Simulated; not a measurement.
System: GdAg, space group Pm-3m (No. 221) (cell built by us, not taken from a database).

Starting cell:
```cif
data_structure
_symmetry_space_group_name_H-M 'P 1'
_symmetry_Int_Tables_number 1
_cell_length_a 3.6851
_cell_length_b 3.6851
_cell_length_c 3.6851
_cell_angle_alpha 90.000
_cell_angle_beta 90.000
_cell_angle_gamma 90.000
_cell_volume 50.04
loop_
_atom_site_label
_atom_site_type_symbol
_atom_site_fract_x
_atom_site_fract_y
_atom_site_fract_z
_atom_site_occupancy
Gd1 Gd 0.00000 0.00000 0.00000 1
Ag1 Ag 0.50000 0.50000 0.50000 1
```

Method: plane-wave density functional theory, PAW datasets, Gaussian smearing 0.05 eV: equation of state, the given zero-pressure cell scaled in volume with shape and atoms relaxed (as far as symmetry leaves them free). Level: rPW86-PBE with rVV10, collinear spin. Hubbard U_eff: Gd 6 eV. The state reached is ferromagnetic.

exact exchange fraction 0; fraction rule fixed; exchange screening 0 1/Å; wave cutoff 420 eV; k mesh 8×8×8.

V(given) is 25.02 Å³/atom.

Describe the result: the energy above the given cell and pressure against V/V(given). The V/V(given) takes the values 0.96, 0.98, 1.00, 1.02, 1.04.

The energy above the given cell is 8.74 meV/atom at V/V(given) 0.96 and 7.59 meV/atom at 1.04; the lowest computed point is at V/V(given) 1.00 (0.00 meV/atom). The pressure falls from 2.90 GPa at V/V(given) 0.96 to −2.35 GPa at 1.04, and changes sign near 1.00. The bulk modulus is 65.1 GPa. The bulk modulus pressure slope is 4.37.

```json
{"V/V(given)": "0.96", "energy above the given cell (meV/atom)": "8.74", "pressure (GPa)": "2.90"}
{"V/V(given)": "0.98", "energy above the given cell (meV/atom)": "2.10", "pressure (GPa)": "1.37"}
{"V/V(given)": "1.00", "energy above the given cell (meV/atom)": "0.00", "pressure (GPa)": "0.00"}
{"V/V(given)": "1.02", "energy above the given cell (meV/atom)": "1.96", "pressure (GPa)": "-1.24"}
{"V/V(given)": "1.04", "energy above the given cell (meV/atom)": "7.59", "pressure (GPa)": "-2.35"}
```

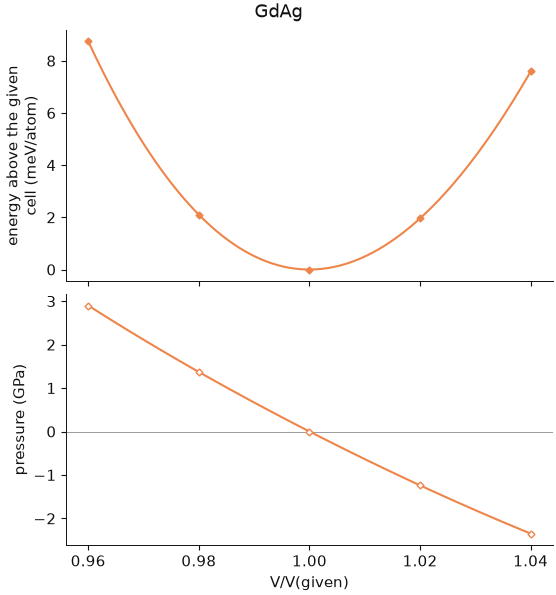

Note: filled bands differ between k-points; no spin-orbit coupling, which matters for these elements; state of the open shells carried from another run.

Timing: 5 of the runs behind this (inputs of 2 atoms) needed 3.6 to 4.2 s of wall time each (median 3.8 s), on 4 threads of Arm Neoverse V1. Launch command: `dft run input.yaml --threads 4 --pin off --max-ram 6144MiB --backend cpu --events-out ev --progress --plain --runs-dir out`. The hosts were shared, so the times are rough. The program was a development build.
